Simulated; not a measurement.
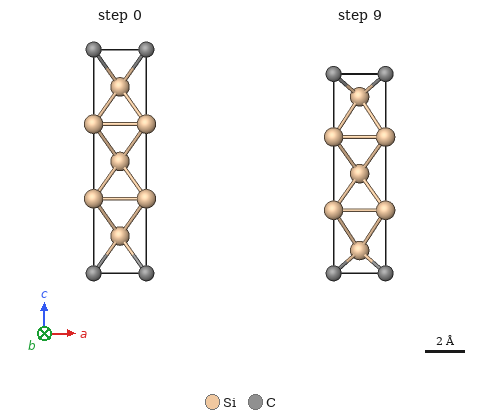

The structure of a crystal of Si5C (a generated structure, set up in P4/mmm) (coarse preliminary run) before (left) and after (right) a relaxation, at one scale.

Style: ball-and-stick. Shown: the cell of the calculation, along the b axis.

Theory: DFT PBE, scalar-relativistic, plane waves, PAW.

Input file:
```yaml
crystal:
  lattice:
    - [2.7558119, 0.0, 0.0]
    - [0.0, 2.7558119, 0.0]
    - [0.0, 0.0, 11.69191969]
  atoms:
    - { symbol: Si, position: [0.5, 0.5, 0.16666667] }
    - { symbol: Si, position: [0.0, 0.0, 0.33333333] }
    - { symbol: Si, position: [0.5, 0.5, 0.5] }
    - { symbol: Si, position: [0.0, 0.0, 0.66666667] }
    - { symbol: Si, position: [0.5, 0.5, 0.83333333] }
    - { symbol: C, position: [0.0, 0.0, 0.0] }
basis:
  ecutwfc: 420
kpoints:
  mp_grid: { grid: [6, 6, 2] }
hamiltonian:
  xc: pbe
scf:
  occupations: { method: gaussian, width: 0.1 }
  lower_state_search: "off"
output:
  forces: true
  stress: true
  eigenvalues: true
relax:
  adjacent_minimum: "off"
  f_tol: 0.04
  max_steps: 70
  cell: { stress_tol: 0.4 }
```

Run as
```bash
dft run input.yaml --threads 1 --pin off --max-ram 2560MiB --backend cpu --events-out ev --progress --plain --runs-dir out
```

Q: What changed between the two?

A: Over 8 accepted moves (9 points after the start) the energy falls by 383 meV per atom. Largest force component: 1.2 eV/Å at the start, 0.0018 eV/Å at the end. Pressure: −8.84 GPa at the start and −0.06 GPa at the end. The SCF was repeated once at an unchanged geometry on a basis and grid sized afresh for the cell, which shifted the energy by 0.4 meV per atom at most. The largest moves relative to the cell, 0.54 Å, are those of Si1 and Si5. Si5 goes along +c. C stays in place. Cell: a = b 2.756 → 2.715 Å (−1.5 %), c 11.692 → 10.416 Å (−10.9 %). Volume −13.5 %. Among the contacts that change: Si1–Si5 3.897 → 2.383 Å, Si1–C6 2.756 → 2.259 Å, Si1–Si2 2.756 → 2.847 Å, Si1–Si1 2.756 → 2.715 Å. The space group stays P4/mmm (No. 123).

Limits of the set-up: the k-point mesh may be coarse for a cell with partly filled bands.

Timing: the PBE cell relaxation behind this (6 atoms in its input) took 53 s of wall time on one thread of Intel Xeon at 2.5 GHz (Skylake/Cascade Lake), with a peak memory of 0.38 GiB. The host was shared with other jobs. The program was a development build.
